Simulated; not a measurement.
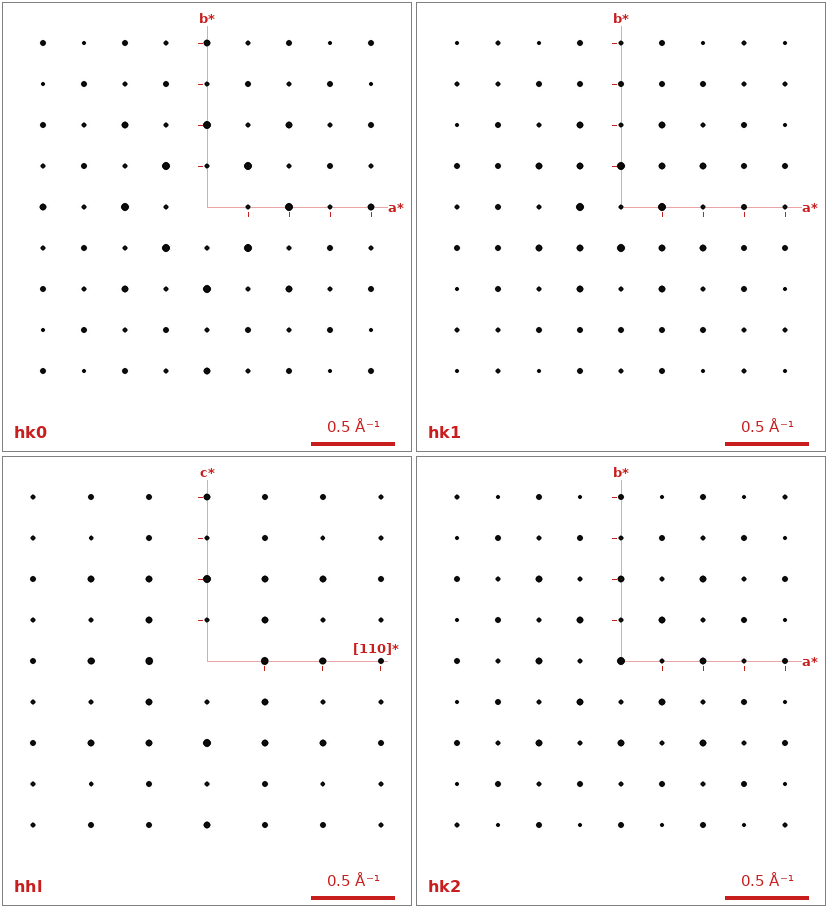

Four undistorted layers of reciprocal space, calculated for a single crystal (X-rays, kinematic |F|², B = 0.5 Å²). Tick marks count the reciprocal lattice steps of the conventional cell along each axis.

The compound is BaTiO3. Structure: the geometry relaxed with DFT, PAW plane waves, pbe, spin-orbit; the starting structure was generated, so it need not be a known form of this composition.

Q: Read the reciprocal cell and give the direct cell.

A: a* = 0.249, b* = 0.249, c* = 0.249 Å⁻¹; the cell is cubic with a = 4.02 Å.

Q: List the systematic absences.

A: Reflections are present only under these conditions. hkl: no condition; hk0: no condition; hhl: no condition; h00: no condition. The lattice is primitive (P).

Q: Which space groups fit?

A: The intensities have Laue symmetry m-3m (the hk0 layer shows 4mm, hk1 shows 4mm). With these conditions the candidates are P432 (No. 207), P-43m (No. 215), Pm-3m (No. 221). Diffraction geometry alone does not choose among them; the structure has Pm-3m.

Run time: the run behind this (5 atoms in its input) took 3.2 min of wall time on 2 threads (processor not recorded). The command was `dft run input.yaml --threads 2 --pin off --max-ram 2560MiB --backend cpu --events-out ev --progress --plain --runs-dir out`. The program was a development build.
